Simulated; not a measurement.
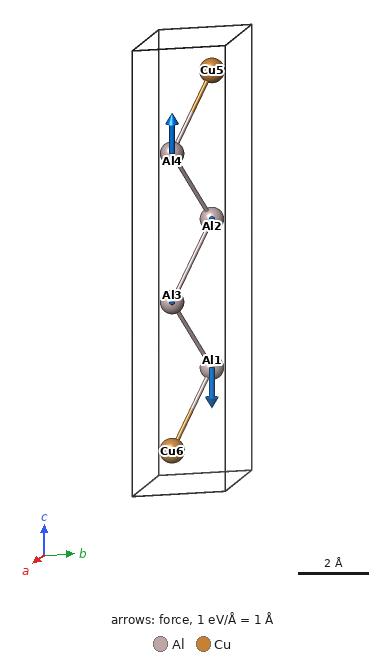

Starting geometry of solid Al$_{2}$Cu (a generated structure, set up in P-3m1) (coarse preliminary run) with the computed forces as blue arrows. A ball-and-stick model of the cell of the calculation, seen slightly off an axis.

The calculation used an electronic-structure code, DFT PBE, scalar-relativistic, plane waves, PAW. Set-up: plane-wave cutoff 420 eV; k-point mesh 6 × 6 × 2; occupations gaussian; smearing width 0.1 eV; no spin polarisation; cell and atoms relaxed; force threshold 0.04 eV/Å; at most 70 steps.

Is this structure relaxed? If not, where do the atoms go?

Answer. It isn't relaxed: the largest force vector, on Al atoms, is 1.22 eV/Å. The atoms end up moving mostly along the starting forces (cosine between the two patterns 0.91). The energy falls by 60.6 meV per atom in 3 accepted moves (4 points after the start). Largest force component: 1.2 eV/Å at the start, 0.022 eV/Å at the end. Pressure: 1.33 GPa at the start and −0.06 GPa at the end. At 1 point the geometry stayed and the basis and grid were re-selected for the new cell (energy shift of 0.1 meV per atom at most each time). The largest moves relative to the cell, 0.29 Å, are those of Al1 and Al4. Al1 goes along −c. By element the largest moves are Al 0.29 Å, Cu 0.09 Å. The drawn cell changes as follows: a = b 2.770 → 2.775 Å (+0.2 %), c 13.245 → 13.306 Å (+0.5 %); the volume changes by +0.8 %. Some distances before and after: Al2–Al3 2.726 → 2.949 Å, Al1–Cu6 2.726 → 2.577 Å, Al1–Al3 2.726 → 2.871 Å, Cu5–Cu6 2.726 → 2.586 Å. The space group stays P-3m1 (No. 164).

Limits of the set-up: the k-point mesh is coarse for a cell with partly filled bands.

Run time: the PBE cell relaxation behind this (6 atoms in its input) took 9.9 s on one thread of Intel Xeon Platinum 8488C (Sapphire Rapids), with a peak memory of 0.43 GiB. Launch command: `dft run input.yaml --threads 1 --pin off --max-ram 2560MiB --backend cpu --events-out ev --progress --plain --runs-dir out`. The host was shared, and the program was a development build.
